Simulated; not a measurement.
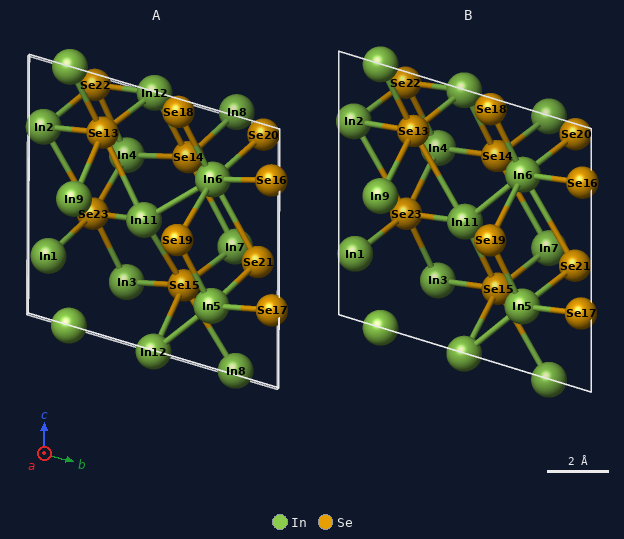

Two geometries of crystalline In12Se11 (a generated structure, set up in P1) (coarse preliminary run), drawn at one scale. One is the start of a relaxation, the other its converged end. A ball-and-stick model of the cell of the calculation (origin shifted), seen along the a axis.

All numbers below come from an electronic-structure code, DFT PBE+D3(BJ), scalar-relativistic, plane waves, PAW. Settings: plane-wave cutoff 420 eV; k-point mesh 2 × 2 × 2; occupations gaussian; smearing width 0.1 eV; mesh shifted by (0.5, 0.5, 0.5); no spin polarisation; cell and atoms relaxed; force threshold 0.04 eV/Å; at most 50 steps.

> Which one is relaxed?

Structure A is the relaxed one. Case: 1 of 12 Se atoms taken out at random. The atom that moves furthest relative to the cell is an In atom (0.34 Å roughly along [1 −2 0]). By element the largest moves are In 0.34 Å, Se 0.19 Å. The volume changes by −3.3 %, with a 8.665 → 8.570 Å (−1.1 %), b 8.665 → 8.574 Å (−1.1 %), c 8.990 → 8.819 Å (−1.9 %), α 105.9° → 105.4°, β 105.9° → 105.4°, γ 91.5° → 91.0°. Near-neighbour distances that change, for instance: In–Se 3.473 → 3.138 Å, In–Se 3.456 → 3.191 Å, In–Se 3.482 → 3.291 Å, In–Se 3.519 → 3.329 Å. Among the angles between lasting bonds that change: In–Se–In 88.0° → 74.1°, In–In–Se 140.3° → 153.3°, In–Se–In 86.9° → 74.5°. The space group stays P1 (No. 1). Over 4 accepted moves (6 points after the start) the energy falls by 20.9 meV per atom. Largest force component: 0.47 eV/Å at the start, 0.03 eV/Å at the end. The pressure goes from −0.11 to 0.03 GPa. The line search rejected the trial step at point 3 of the run, counted from 0. At 1 point the geometry stayed and the basis and grid were re-selected for the new cell (energy shift of 0.2 meV per atom at most each time).

Timing: the PBE+D3(BJ) cell relaxation behind this (23 atoms in its input) took 2.3 min on 4 threads of Intel Xeon Platinum 8259CL (Skylake/Cascade Lake), with a peak memory of 2.5 GiB. Launch command: `dft run input.yaml --threads 4 --pin off --max-ram 9216MiB --backend cpu --events-out ev --progress --plain --runs-dir out`. The host was shared, so the time is rough. The program was a development build.
